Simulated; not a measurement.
Run report: Cs (charge +6), single-point calculation

The run: single-point calculation of Cs (1 atom in the cell, total charge +6). Method and program: DFT, LDA, all-electron datasets made for the crystal, no spin polarisation.

Some settings of this run were made unusual or wrong on purpose. Figures and captions count atoms from 1; the log counts them from 0 in places.

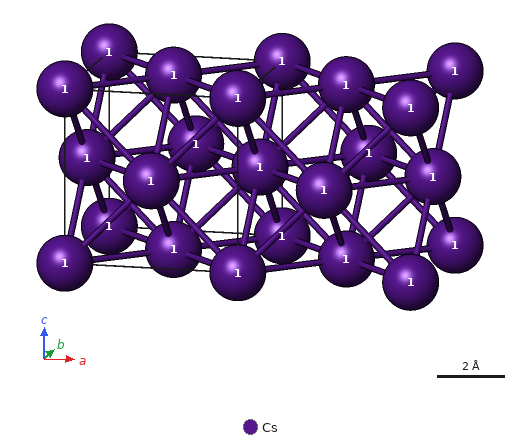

Fig. 1: The input geometry (ball-and-stick view of the cell 4 times as large as that of the calculation, set on its symmetry axes, repeated 2 × 1 × 1, seen slightly off an axis; atoms are numbered from 1 in the order of the input). An atom can appear more than once, as a periodic image.

### Outcome

```json
{"quantity": "outcome", "value": "converged"}
{"quantity": "space group (tolerance 0.01 Å)", "value": "Fm-3m (225)"}
{"quantity": "electrons in bands (core shells apart)", "value": "3"}
{"quantity": "free energy", "value": "−211738.7230 eV"}
{"quantity": "Fermi energy", "value": "−2.111 eV"}
{"quantity": "pressure", "value": "39.41 GPa"}
{"quantity": "largest force (length of the vector)", "value": "under 0.001 eV/Å"}
{"quantity": "hardware", "value": "1 thread of Arm Neoverse V1, 112 GiB of memory available, shared host"}
{"quantity": "wall time", "value": "6.7 s"}
{"quantity": "peak memory", "value": "0.32 GiB"}
```

### What went wrong

This input holds a deliberate fault: a charge that the system can't hold (`total_charge`). The cell cannot bind or give up so many electrons; the background charge dominates. The program still converged, but the numbers can't be taken as results for the intended system. The cell is charged and computed with a neutralising background, so its energy and pressure depend on the cell and aren't those of a real crystal.

### Input
```yaml
crystal:
  lattice:
    - [0.0, 2.6773412408, 2.6773412408]
    - [2.6773412408, 0.0, 2.6773412408]
    - [2.6773412408, 2.6773412408, 0.0]
  atoms:
    - { symbol: Cs, position: [0.0, 0.0, 0.0] }
kpoints:
  mp_grid: { grid: [10, 10, 10] }
scf:
  occupations: { method: fermi_dirac, width: 0.1 }
  max_iter: 80
hamiltonian:
  xc: lda
  pseudopotentials: { kind: all_electron, datasets: crystal }
output:
  forces: true
  stress: true
  eigenvalues: true
total_charge: 6
```

Run as:
```bash
dft run input.yaml --threads 1 --pin off --max-ram 2048MiB --backend cpu --events-out ev --progress --plain --runs-dir out
```

### The program's output
```
hamiltonian.pseudopotentials.datasets: crystal makes datasets for this crystal and solves the spheres of its atoms anew in each pass: cutoff 220.0 eV, the density's 880.0 eV; recipe b0f9732814fc.33, for an error of 0.50 meV an atom under PBE, 0.5 meV for the cell; an energy difference from a run of another recipe may be off by several times the error for the cell, under r2SCAN by more, where some 0.1 meV an atom stays at smaller errors; Cs in spheres of 1.376 Å, 9 of its electrons in bands
band count auto-derived: 7 (N_el = 3.0; filled up to band 2; 6 by the electrons, moments and atoms)
Engine: dft, aarch64-unknown-linux-gnu
Pseudopotentials: kind: all_electron
Pseudopotential: Cs, paw, valence charge 9, recommended cutoff 220 eV (normal), crystal/all_electron/lda/scalar/gaussian/Cs, Koelling and Harmon's equation, gaussian nucleus
Functional definition: SPW92
  exchange = slater_x
  correlation = pw_c
Crystal: 1 atoms, lattice volume = 38.383 Å³
Basis set: ecut = 220 eV, 283 PW (Γ)
Bands: 7, of which v1, the nominal top of the filled ones, is band 2 counted from 1 (1 counted from 0)
Symmetry: 48 space group operations
Space group: Fm-3m (ITA 225), of the structure as read, at distance tolerance 3.4e-5 Å
k-points: 47 of 1000
Non-local potential: Cs, projectors of the file, l = 0: 2, l = 1: 1, l = 2: 2, l = 3: 2
PAW form: soft (Blöchl's): semilocal exchange-correlation on the pseudo side does not see the compensation charge
PAW one-centre angular grid: Cs, 194 points (default); XC on its mesh's 1853 points in the sphere
Initial density: superposition of atomic densities (neutral atoms scaled as one to the charged cell's electrons: chi_scale 0, normalization atom)
Initial wavefunctions: pseudopotential atomic-orbital guess
Functional: x = slater, c = lda
iter 1 solved again at ethr=1.00e-1 eV; its pass at ethr=1.00e-1 eV (dr2=3.47e0 eV) is discarded
SCF iter   1: F=—  HF=-211741.469592 eV  |F-HF|=—  |Δ(HF+E_count)|=         —  Δρ=8.45e-2  dr2=3.39e0  ethr=1.00e-1  ⟨swp⟩=2.1  Hψ=2767  notcnv=0
preconditioner: auto → none  [metal: Δε(μ)=0.031 eV  Ē_g=8.338 eV  σ=0.100 eV  W_gap=0.08  n_scr=0 (ndim 8)  ℏωp=6.0 eV  f_vac=0.000  D(μ)=4.88/eV (n_scr^D=64)]
SCF iter   2: F=—  HF=-211739.470353 eV  |F-HF|=—  |Δ(HF+E_count)|=    2.00e0  Δρ=3.61e-2  dr2=6.49e-1  ethr=1.00e-1  ⟨swp⟩=2.0  Hψ=658  notcnv=0
iter 3 solved again at ethr=5.12e-5 eV; its pass at ethr=2.16e-2 eV (dr2=1.53e-3 eV) is discarded
SCF iter   3: F=—  HF=-211738.751943 eV  |F-HF|=—  |Δ(HF+E_count)|=   7.18e-1  Δρ=3.42e-3  dr2=1.57e-3  ethr=5.12e-5  ⟨swp⟩=3.2  Hψ=2365  notcnv=0  defer=129
SCF iter   4: F=—  HF=-211738.719653 eV  |F-HF|=—  |Δ(HF+E_count)|=   3.23e-2  Δρ=6.87e-4  dr2=8.45e-5  ethr=5.12e-5  ⟨swp⟩=4.1  Hψ=955  notcnv=0  defer=117
SCF iter   5: F=—  HF=-211738.722925 eV  |F-HF|=—  |Δ(HF+E_count)|=   3.27e-3  Δρ=1.05e-3  dr2=6.28e-5  ethr=2.82e-6  ⟨swp⟩=4.1  Hψ=1478  notcnv=0  defer=98
the run starts again with another attempt (closed shells solved on their sites where possible, otherwise among the bands; 1.35 times the cutoff; recipe 5bf590223027.33; cutoff 297.0 eV, the density's 1188.0 eV; 74 passes left). Why: plane waves from the cutoff to 1.5 times it account for -3.7e-3 eV an atom, more than the datasets bear (hamiltonian.pseudopotentials.dataset_attempts: first makes no other)
Basis set: ecut = 297 eV, 459 PW (Γ)
iter 1 solved again at ethr=1.00e-1 eV; its pass at ethr=1.00e-1 eV (dr2=3.47e0 eV) is discarded
SCF iter   1: F=—  HF=-211741.471562 eV  |F-HF|=—  |Δ(HF+E_count)|=         —  Δρ=8.45e-2  dr2=3.39e0  ethr=1.00e-1  ⟨swp⟩=2.1  Hψ=2766  notcnv=0
preconditioner: auto → none  [metal: Δε(μ)=0.031 eV  Ē_g=8.306 eV  σ=0.100 eV  W_gap=0.08  n_scr=0 (ndim 8)  ℏωp=6.0 eV  f_vac=0.001  D(μ)=4.88/eV (n_scr^D=64)]
SCF iter   2: F=—  HF=-211739.471941 eV  |F-HF|=—  |Δ(HF+E_count)|=    2.00e0  Δρ=3.60e-2  dr2=6.49e-1  ethr=1.00e-1  ⟨swp⟩=2.0  Hψ=658  notcnv=0
iter 3 solved again at ethr=5.59e-5 eV; its pass at ethr=2.16e-2 eV (dr2=1.68e-3 eV) is discarded
SCF iter   3: F=—  HF=-211738.754861 eV  |F-HF|=—  |Δ(HF+E_count)|=   7.17e-1  Δρ=3.64e-3  dr2=1.72e-3  ethr=5.59e-5  ⟨swp⟩=3.3  Hψ=2375  notcnv=0  defer=131
SCF iter   4: F=—  HF=-211738.722604 eV  |F-HF|=—  |Δ(HF+E_count)|=   3.23e-2  Δρ=7.26e-4  dr2=9.14e-5  ethr=5.59e-5  ⟨swp⟩=4.2  Hψ=960  notcnv=0  defer=114
SCF iter   5: F=—  HF=-211738.722971 eV  |F-HF|=—  |Δ(HF+E_count)|=   3.67e-4  Δρ=2.89e-4  dr2=4.71e-6  ethr=3.05e-6  ⟨swp⟩=4.0  Hψ=1439  notcnv=0  defer=92
SCF iter   6: F=—  HF=-211738.722976 eV  |F-HF|=—  |Δ(HF+E_count)|=   5.21e-6  Δρ=7.11e-5  dr2=2.43e-7  ethr=1.57e-7  ⟨swp⟩=3.3  Hψ=731  notcnv=0  defer=63
SCF iter   7: F=-211738.722976 eV  HF=-211738.722976 eV  |F-HF|=2.91e-11  |Δ(HF+E_count)|=   1.11e-7  Δρ=4.33e-6  dr2=1.16e-9  ethr=8.10e-9  ⟨swp⟩=3.0  Hψ=675  notcnv=0  defer=41
SCF 1 converged in 7 iterations: F = -211738.722976 eV  dr2 = 1.16e-9
  Residual-converged pass: ⟨swp⟩=5.2  Hψ=713  notcnv=0  max |occ|·‖R‖ = 3.4e-6 eV (tolerance 3.7e-6 eV)  dr2=1.57e-9  dr2_onsite=2.09e-9  max |Δocc| = 1.5e-9
  greatest PAW one-centre occupation: 0.940 electrons in one spin orbital (limit 2), on the Cs atom at site 0 (counted from 0), in its partial waves of l = 0
SCF converged after 7 iterations
Free energy (F): -211738.722976 eV
Harris-Foulkes:  -211738.722976 eV  (|F-HF|=2.91e-11)
Internal energy: -211738.579816 eV  (E = F + TS)
E sigma→0 (E₀):  -211738.651396 eV
Entropy (-TS):   -0.143160 eV (-143.160 meV/atom)
Past the cutoff: the bands carry plane waves up to 1.75 times it, of which those up to 1.5 times it add -0.000726 eV an atom, each by itself; the spheres take 0.000024 eV an atom off the energy for waves past 1.75 times it
By the cutoff:   a pressure is off by up to 0.004 GPa (1.2 times the spheres' own share and the shells' term, over an atom's volume, and 0.004 GPa: a bound that held against runs at twice the plane waves)
Past the cutoffs: a stress includes -0.0000 GPa for waves and charges beyond them, in addition to the slope of what the spheres take
In the spheres:  the bands' charges fall short by 1.1e-6 e at most (sound up to 1e-3)
Fermi energy:    -2.111343 eV
--- Per-component energies (eV) ---
  E_band       = -36.787625
  E_kinetic    = 85.270882
  E_local      = -86.913800  (includes V_loc(G=0)·N_el)
  E_nonlocal   = -19.364933
  E_hartree    = 17.066874
  E_xc         = -65.265227
  E_vxc        = -76.675958  (∫ρ·V_xc dr)
  E_paw        = -211660.108384  (= ΣΔE_a)
  E_vpaw       = -463.315866  (= ΣTr[D̂ρ^β])
  E_ewald      = -499.343470
  E_smearing   = -0.143160  (= −TS)
  E_closure    = 490.078241  (closes the sum)
  E_deformation_potential = 116.735105  (in the stress; not in F)
  Σ components = -211738.722976   (vs F -211738.722976, Δ=0.00e0)
  The terms above E_closure are by the made datasets' own strengths, without shells solved beside the bands.
--- Forces (eV/Å), atoms counted from 1 ---
  atom   1  Cs    -0.00000000     0.00000000    -0.00000000
  max |Σ_I F_I| component: 4.52e-32 eV/Å
--- Stress (GPa, compression-positive) ---
       39.409332      -0.000000       0.000000
       -0.000000      39.409332      -0.000000
        0.000000      -0.000000      39.409332
  P = ⅓ Tr σ = 39.4093 GPa (394.093 kbar)
--- Band table (eV; the first three rows and the last of 47) ---
  k-point 0: bands = ["-17.4942", "-1.3460", "-1.3460", "-1.3460", "16.3093"]
  k-point 1: bands = ["-17.4791", "-1.4455", "-1.3597", "-1.3597", "16.3304"]
  k-point 2: bands = ["-17.4394", "-1.6989", "-1.3953", "-1.3953", "16.1439"]
  k-point 46: bands = ["-17.2789", "-2.0882", "-1.9157", "-1.7238", "16.2534"]
```
